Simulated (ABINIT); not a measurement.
# ZrC: dielectric calculation (part 3 of 3)

Continued. System: ZrC (F-43m, 2 atoms in the cell). Method: Kohn-Sham DFT of a periodic cell, LDA-PZ, PseudoDojo NC SR LDA v0.4.1 standard, no spin polarisation (ABINIT 10.8.3); cutoff 843.55 eV, 8×8×8 k-mesh, fixed occupations. The structure was built on a prototype by a generator; it need not be a known phase. The geometry was changed: volume scaled by 1.04.

Geometry of the input (Å; fractional positions):
```
0.0000  2.5790  2.5790
2.5790  0.0000  2.5790
2.5790  2.5790  0.0000
Zr 0.5000  0.5000  0.5000
C  0.7500  0.7500  0.7500
```

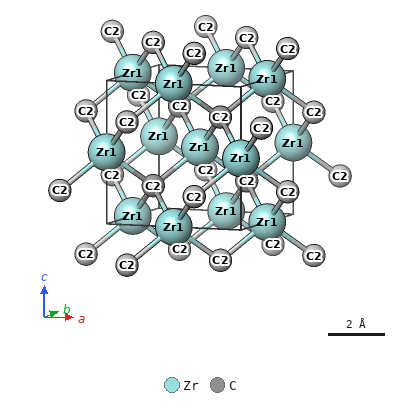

Figure 1. The structure as given in the input (ball-and-stick view of the cell 4 times as large as that of the calculation, set on its symmetry axes, seen slightly off an axis; neighbours outside the cell are drawn fainter; atoms are numbered from 1 in the order of the input). An atom can appear more than once, as a periodic image.

## The program's output, continued
```
--------------------------------------------------------------------------------
 Perturbation wavevector (in red.coord.)   0.000000  0.000000  0.000000
 Perturbation : derivative vs k along direction   3
 The set of symmetries contains only one element for this perturbation.
 symkpt : not enough symmetry to change the number of k points.

--------------------------------------------------------------------------------

--------------------------------------------------------------------------------

 Initialisation of the first-order wave-functions :
  ireadwf=   0

--- !BeginCycle
iteration_state: {dtset: 2, }
solver: {iscf: -3, nstep: 80, nline: 4, wfoptalg: 0, }
tolerances: {tolwfr: 1.00E-18, }
...

     iter   2DEtotal(Ha)        deltaE(Ha) residm    vres2
-ETOT  1  -19.375385513295     -1.938E+01 5.421E-01 0.000E+00
 ETOT  2  -19.748036683502     -3.727E-01 1.577E-01 0.000E+00
 ETOT  3  -19.790471870682     -4.244E-02 1.437E-02 0.000E+00
 ETOT  4  -19.799227063854     -8.755E-03 7.486E-03 0.000E+00
 ETOT  5  -19.801516099865     -2.289E-03 8.514E-04 0.000E+00
 ETOT  6  -19.802183736872     -6.676E-04 4.981E-04 0.000E+00
 ETOT  7  -19.802396515211     -2.128E-04 1.593E-04 0.000E+00
 ETOT  8  -19.802470222792     -7.371E-05 1.054E-04 0.000E+00
 ETOT  9  -19.802498083613     -2.786E-05 3.122E-05 0.000E+00
 ETOT 10  -19.802509523806     -1.144E-05 2.900E-05 0.000E+00
 ETOT 11  -19.802514574770     -5.051E-06 8.321E-06 0.000E+00
 ETOT 12  -19.802516933216     -2.358E-06 8.016E-06 0.000E+00
 ETOT 13  -19.802518080098     -1.147E-06 2.246E-06 0.000E+00
 ETOT 14  -19.802518653132     -5.730E-07 2.222E-06 0.000E+00
 ETOT 15  -19.802518944704     -2.916E-07 6.113E-07 0.000E+00
 ETOT 16  -19.802519094784     -1.501E-07 6.170E-07 0.000E+00
 ETOT 17  -19.802519172648     -7.786E-08 1.677E-07 0.000E+00
 ETOT 18  -19.802519213250     -4.060E-08 1.716E-07 0.000E+00
 ETOT 19  -19.802519234501     -2.125E-08 4.627E-08 0.000E+00
 ETOT 20  -19.802519245652     -1.115E-08 4.783E-08 0.000E+00
 ETOT 21  -19.802519251515     -5.863E-09 1.283E-08 0.000E+00
 ETOT 22  -19.802519254603     -3.087E-09 1.335E-08 0.000E+00
 ETOT 23  -19.802519256230     -1.628E-09 3.574E-09 0.000E+00
 ETOT 24  -19.802519257089     -8.590E-10 3.730E-09 0.000E+00
 ETOT 25  -19.802519257543     -4.537E-10 9.984E-10 0.000E+00
 ETOT 26  -19.802519257783     -2.397E-10 1.043E-09 0.000E+00
 ETOT 27  -19.802519257910     -1.268E-10 2.795E-10 0.000E+00
 ETOT 28  -19.802519257977     -6.706E-11 2.922E-10 0.000E+00
 ETOT 29  -19.802519258012     -3.563E-11 7.841E-11 0.000E+00
 ETOT 30  -19.802519258031     -1.877E-11 8.191E-11 0.000E+00
 ETOT 31  -19.802519258041     -9.969E-12 2.202E-11 0.000E+00
 ETOT 32  -19.802519258046     -5.240E-12 2.298E-11 0.000E+00
 ETOT 33  -19.802519258049     -2.785E-12 6.190E-12 0.000E+00
 ETOT 34  -19.802519258051     -1.521E-12 6.450E-12 0.000E+00
 ETOT 35  -19.802519258051     -7.851E-13 1.741E-12 0.000E+00
 ETOT 36  -19.802519258052     -4.015E-13 1.811E-12 0.000E+00
 ETOT 37  -19.802519258052     -1.954E-13 4.900E-13 0.000E+00
 ETOT 38  -19.802519258052     -1.457E-13 5.089E-13 0.000E+00
 ETOT 39  -19.802519258052     -4.619E-14 1.379E-13 0.000E+00
 ETOT 40  -19.802519258052     -4.263E-14 1.431E-13 0.000E+00
 ETOT 41  -19.802519258052     -2.132E-14 3.884E-14 0.000E+00
 ETOT 42  -19.802519258052     -1.066E-14 4.022E-14 0.000E+00
 ETOT 43  -19.802519258052      3.553E-15 1.094E-14 0.000E+00
 ETOT 44  -19.802519258052     -7.105E-15 1.131E-14 0.000E+00
 ETOT 45  -19.802519258052      1.066E-14 3.080E-15 0.000E+00
 ETOT 46  -19.802519258052     -7.105E-15 3.182E-15 0.000E+00
 ETOT 47  -19.802519258052     -2.842E-14 8.675E-16 0.000E+00
 ETOT 48  -19.802519258052      1.066E-14 8.954E-16 0.000E+00
 ETOT 49  -19.802519258052      0.000E+00 2.444E-16 0.000E+00
 ETOT 50  -19.802519258052      2.487E-14 2.520E-16 0.000E+00
 ETOT 51  -19.802519258052     -7.105E-15 6.883E-17 0.000E+00
 ETOT 52  -19.802519258052     -2.487E-14 7.093E-17 0.000E+00
 ETOT 53  -19.802519258052      3.197E-14 1.939E-17 0.000E+00
 ETOT 54  -19.802519258052     -1.066E-14 1.997E-17 0.000E+00
 ETOT 55  -19.802519258052      1.066E-14 5.461E-18 0.000E+00
 ETOT 56  -19.802519258052     -1.066E-14 5.621E-18 0.000E+00
 ETOT 57  -19.802519258052      3.553E-15 1.538E-18 0.000E+00
 ETOT 58  -19.802519258052      0.000E+00 1.583E-18 0.000E+00
 ETOT 59  -19.802519258052      1.421E-14 9.993E-19 0.000E+00

 At SCF step   59   max residual=  9.99E-19 < tolwfr=  1.00E-18 =>converged.
================================================================================

 ----iterations are completed or convergence reached----

 Mean square residual over all n,k,spin=   62.045E-20; max=  99.933E-20
 dfpt_looppert : ek2=    3.9890057064E+01
          f-sum rule ratio=    9.9552961160E-01
 Expectation of eigenvalue derivatives (hartree) for nkpt= 260  k points:
  (in case of degenerate eigenvalues, averaged derivative)
 kpt#   1, nband=  8, wtk=  0.00195, kpt=  0.0000  0.0000  0.0000 (reduced coord)
  -0.00000   -0.00000   -0.00000   -0.00000   -0.00000    0.00000    0.00000    0.00000
 prteigrs : prtvol=0 or 1, do not print more k-points.

 2DEtotal=   -0.1980251926E+02 Ha. Also 2DEtotal=   -0.538854000174E+03 eV
    (  non-var. 2DEtotal :   -1.9802519254E+01 Ha)
================================================================================

 ---- first-order wavefunction calculations are completed ----

 Total localisation tensor (bohr^2) in cartesian coordinates
  WARNING : still subject to testing - especially symmetries.
      direction              matrix element
   alpha     beta       real part   imaginary part
     1        1       2.1077116313    0.0000000000
     1        2       1.0538558157    0.0000000000
     1        3       1.0538558156    0.0000000000
     2        1       1.0538558157    0.0000000000
     2        2       2.1077116315    0.0000000000
     2        3       1.0538558158   -0.0000000000
     3        1       1.0538558156    0.0000000000
     3        2       1.0538558158   -0.0000000000
     3        3       2.1077116314    0.0000000000

 respfn : d/dk was computed, but no 2DTE, so no DDB output.

================================================================================
== DATASET  3 ==================================================================

--- !DatasetInfo
iteration_state: {dtset: 3, }
dimensions: {natom: 2, nkpt: 260, mband: 8, nsppol: 1, nspinor: 1, nspden: 1, mpw: 1926, }
cutoff_energies: {ecut:  31.0, pawecutdg:  -1.0, }
electrons: {nelect:   1.60000000E+01, charge:   0.00000000E+00, occopt:   1.00000000E+00, tsmear:   1.00000000E-02, }
meta: {optdriver: 1, rfelfd: 3, }
...

 mkfilename : getwfk/=0, take file _WFK from output of DATASET   1.

 mkfilename : getddk/=0, take file _1WF from output of DATASET   2.

 Exchange-correlation functional for the present dataset will be:
  LDA: Perdew-Zunger-Ceperley-Alder - ixc=2
  J.P.Perdew and A.Zunger, PRB 23, 5048 (1981)

 Real(R)+Recip(G) space primitive vectors, cartesian coordinates (Bohr,Bohr^-1):
 R(1)=  0.0000000  4.8736368  4.8736368  G(1)= -0.1025928  0.1025928  0.1025928
 R(2)=  4.8736368  0.0000000  4.8736368  G(2)=  0.1025928 -0.1025928  0.1025928
 R(3)=  4.8736368  4.8736368  0.0000000  G(3)=  0.1025928  0.1025928 -0.1025928
 Unit cell volume ucvol=  2.3152051E+02 bohr^3
 Angles (23,13,12)=  6.00000000E+01  6.00000000E+01  6.00000000E+01 degrees
 setup1 : take into account q-point for computing boxcut.

 getcut: wavevector=  0.0000  0.0000  0.0000  ngfft=  36  36  36
         ecut(hartree)=     31.000   => boxcut(ratio)=   2.08396
--------------------------------------------------------------------------------

 ==>  initialize data related to q vector <==

 The list of irreducible perturbations for this q vector is:
    1)    idir= 1    ipert=   4

================================================================================

 The perturbation idir=   2  ipert=   4 is
 symmetric of a previously calculated perturbation.
 So, its SCF calculation is not needed.

 The perturbation idir=   3  ipert=   4 is
 symmetric of a previously calculated perturbation.
 So, its SCF calculation is not needed.

--------------------------------------------------------------------------------
 Perturbation wavevector (in red.coord.)   0.000000  0.000000  0.000000
 Perturbation : homogeneous electric field along direction   1
 The set of symmetries contains only one element for this perturbation.
 symkpt : not enough symmetry to change the number of k points.

--------------------------------------------------------------------------------

--------------------------------------------------------------------------------

 Initialisation of the first-order wave-functions :
  ireadwf=   0

--- !BeginCycle
iteration_state: {dtset: 3, }
solver: {iscf: 7, nstep: 80, nline: 4, wfoptalg: 0, }
tolerances: {tolvrs: 1.00E-07, }
...

     iter   2DEtotal(Ha)        deltaE(Ha) residm    vres2
-ETOT  1  -389.79833603723     -3.898E+02 2.141E+02 5.634E+04
 ETOT  2  -431.61589122613     -4.182E+01 2.241E+01 2.219E+03
 ETOT  3  -435.95709302347     -4.341E+00 3.697E+00 3.097E+02
 ETOT  4  -437.01311234079     -1.056E+00 2.737E+00 1.158E+02
 ETOT  5  -437.41248857874     -3.994E-01 6.084E-01 4.412E+00
 ETOT  6  -437.55063193382     -1.381E-01 3.590E-01 6.495E-01
 ETOT  7  -437.60955566220     -5.892E-02 1.295E-01 3.049E-01
 ETOT  8  -437.63670827561     -2.715E-02 7.416E-02 5.105E-02
 ETOT  9  -437.64970263095     -1.299E-02 3.213E-02 5.463E-04
 ETOT 10  -437.65608375598     -6.381E-03 1.914E-02 2.244E-02
 ETOT 11  -437.65930131376     -3.218E-03 8.407E-03 3.666E-03
 ETOT 12  -437.66092462068     -1.623E-03 5.049E-03 5.398E-03
 ETOT 13  -437.66175749586     -8.329E-04 2.260E-03 7.296E-03
 ETOT 14  -437.66218481554     -4.273E-04 1.337E-03 1.202E-03
 ETOT 15  -437.66240377916     -2.190E-04 6.021E-04 1.361E-03
 ETOT 16  -437.66251784031     -1.141E-04 3.629E-04 9.716E-05
 ETOT 17  -437.66257677048     -5.893E-05 1.648E-04 3.517E-05
 ETOT 18  -437.66260727169     -3.050E-05 9.795E-05 6.170E-05
 ETOT 19  -437.66262311326     -1.584E-05 4.530E-05 1.625E-04
 ETOT 20  -437.66263133672     -8.223E-06 2.648E-05 1.541E-04
 ETOT 21  -437.66263564260     -4.306E-06 1.240E-05 9.233E-05
 ETOT 22  -437.66263788532     -2.243E-06 7.125E-06 9.620E-06
 ETOT 23  -437.66263904332     -1.158E-06 3.390E-06 1.467E-06
 ETOT 24  -437.66263964524     -6.019E-07 1.936E-06 8.609E-08

 At SCF step   24       vres2   =  8.61E-08 < tolvrs=  1.00E-07 =>converged.
-open ddk wf file :runo_DS2_1WF7
-open ddk wf file :runo_DS2_1WF8
-open ddk wf file :runo_DS2_1WF9
================================================================================

 ----iterations are completed or convergence reached----

 Mean square residual over all n,k,spin=   63.851E-10; max=  19.359E-07

 2DEtotal=   -0.4376626396E+03 Ha. Also 2DEtotal=   -0.119094071328E+05 eV
    (  non-var. 2DEtotal :   -4.3766039725E+02 Ha)
================================================================================

 ---- first-order wavefunction calculations are completed ----

 ==> Compute Derivative Database <==
 The violation of the charge neutrality conditions
 by the effective charges is as follows :
    atom        electric field
 displacement     direction
       1               1        0.071418        0.000000
       1               2        0.000000        0.000000
       1               3        0.000000        0.000000
       2               1        0.000000        0.000000
       2               2        0.071418        0.000000
       2               3       -0.000000        0.000000
       3               1       -0.000000        0.000000
       3               2       -0.000000        0.000000
       3               3        0.071418        0.000000

 Effective charge tensors after
 imposition of the charge neutrality (if requested by user),
 and eventual restriction to some part :
   atom    displacement
         1         1    4.036091E+00    1.008527E-15    6.411302E-16
         1         2    1.203487E-16    4.036091E+00   -6.469584E-16
         1         3   -1.203487E-16   -1.008527E-15    4.036091E+00
         2         1   -4.036091E+00   -1.008527E-15   -6.411302E-16
         2         2   -1.203487E-16   -4.036091E+00    6.469584E-16
         2         3    1.203487E-16    1.008527E-15   -4.036091E+00
 Now, the imaginary part of the dynamical matrix is zeroed

  Dielectric tensor, in cartesian coordinates,
     j1       j2             matrix element
  dir pert dir pert     real part    imaginary part

   1    4   1    4        20.0564920507        -0.0000000000

   2    4   2    4        20.0564920507        -0.0000000000

   3    4   3    4        20.0564920507        -0.0000000000

  Effective charges, in cartesian coordinates,
  (from electric field response)
   if specified in the inputs, charge neutrality has been imposed
     j1       j2             matrix element
  dir pert dir pert     real part    imaginary part

   1    1   1    4         4.0360905607         0.0000000000
   1    2   1    4        -4.0360905607         0.0000000000

   2    1   2    4         4.0360905607         0.0000000000
   2    2   2    4        -4.0360905607         0.0000000000

   3    1   3    4         4.0360905607         0.0000000000
   3    2   3    4        -4.0360905607         0.0000000000

== END DATASET(S) ==============================================================
================================================================================

 -outvars: echo values of variables after computation  --------
            acell      6.8923632521E+00  6.8923632521E+00  6.8923632521E+00 Bohr
           etotal1    -5.6723447043E+01
           etotal2    -1.9802519258E+01
           etotal3    -4.3766263965E+02
            fcart1    -0.0000000000E+00 -0.0000000000E+00 -0.0000000000E+00
                      -0.0000000000E+00 -0.0000000000E+00 -0.0000000000E+00
            fcart3     0.0000000000E+00  0.0000000000E+00  0.0000000000E+00
                       0.0000000000E+00  0.0000000000E+00  0.0000000000E+00
            rprim      0.0000000000E+00  7.0710678120E-01  7.0710678120E-01
                       7.0710678120E-01  0.0000000000E+00  7.0710678120E-01
                       7.0710678120E-01  7.0710678120E-01  0.0000000000E+00
           strten1     4.2871775324E-04  4.2871775324E-04  4.2871775324E-04
                       0.0000000000E+00  0.0000000000E+00  0.0000000000E+00
           strten3     0.0000000000E+00  0.0000000000E+00  0.0000000000E+00
                       0.0000000000E+00  0.0000000000E+00  0.0000000000E+00
           xangst      2.5790175239E+00  2.5790175239E+00  2.5790175239E+00
                       3.8685262858E+00  3.8685262858E+00  3.8685262858E+00
             xred      5.0000000000E-01  5.0000000000E-01  5.0000000000E-01
                       7.5000000000E-01  7.5000000000E-01  7.5000000000E-01
 Calculation completed.
```

## File anaddb.abo
```
.Version 10.8.3 of ANADDB
================================================================================

 -outvars_anaddb: echo values of input variables ----------------------

 Flags :
     dieflag         2
 Miscellaneous information :
         asr         2

================================================================================

 read the DDB information and perform some checks

  ==== Info on the Cryst% object ====
 Real(R)+Recip(G) space primitive vectors, cartesian coordinates (Bohr,Bohr^-1):
 R(1)=  0.0000000  4.8736368  4.8736368  G(1)= -0.1025928  0.1025928  0.1025928
 R(2)=  4.8736368  0.0000000  4.8736368  G(2)=  0.1025928 -0.1025928  0.1025928
 R(3)=  4.8736368  4.8736368  0.0000000  G(3)=  0.1025928  0.1025928 -0.1025928
 Unit cell volume ucvol=  2.3152051E+02 bohr^3
 Angles (23,13,12)=  6.00000000E+01  6.00000000E+01  6.00000000E+01 degrees
 Time-reversal symmetry is present
 Reduced atomic positions [iatom, xred, symbol]:
    1)    0.5000000  0.5000000  0.5000000  Zr
    2)    0.7500000  0.7500000  0.7500000   C

 DDB file with 3 blocks has been read.

================================================================================

 Dielectric Tensor and Effective Charges

 anaddb : Zero the imaginary part of the Dynamical Matrix at Gamma,
   and impose the ASR on the effective charges

 The violation of the charge neutrality conditions
 by the effective charges is as follows :
    atom        electric field
 displacement     direction
       1               1        0.071418        0.000000
       1               2       -0.000000        0.000000
       1               3       -0.000000        0.000000
       2               1       -0.000000        0.000000
       2               2        0.071418        0.000000
       2               3        0.000000        0.000000
       3               1        0.000000        0.000000
       3               2        0.000000        0.000000
       3               3        0.071418        0.000000

 Effective charge tensors after
 imposition of the charge neutrality (if requested by user),
 and eventual restriction to some part :
   atom    displacement
         1         1    4.036091E+00    1.621393E-16    1.620783E-16
         1         2    1.621393E-16    4.036091E+00   -1.622004E-16
         1         3   -1.621393E-16   -1.621393E-16    4.036091E+00
         2         1   -4.036091E+00   -1.621393E-16   -1.620783E-16
         2         2   -1.621393E-16   -4.036091E+00    1.622004E-16
         2         3    1.621393E-16    1.621393E-16   -4.036091E+00
 Now, the imaginary part of the dynamical matrix is zeroed

================================================================================

 anaddb : the run completed successfully.
```

## Key numbers

```tsv
quantity	value
outcome	converged
space group (tolerance 0.01 Å)	F-43m (216)
electrons treated	16
free energy	−1543.5236 eV
Fermi energy	7.225 eV
pressure	−12.61 GPa
largest force (length of the vector)	under 0.001 eV/Å
ε∞ (xx, yy, zz)	20.06, 20.06, 20.06
Born charges (mean of the diagonal)	Zr1 (4.04 e); C2 (−4.04 e)
wall time	26 min
peak memory	0.26 GiB
```

## Notes

Points of doubt noted for this run: cutoff too low for stress. The cell is under a tension of 12.6 GPa at this level, so it is not at its volume of zero pressure.

Hardware: one thread of Arm Neoverse V1. The host was shared with other jobs.
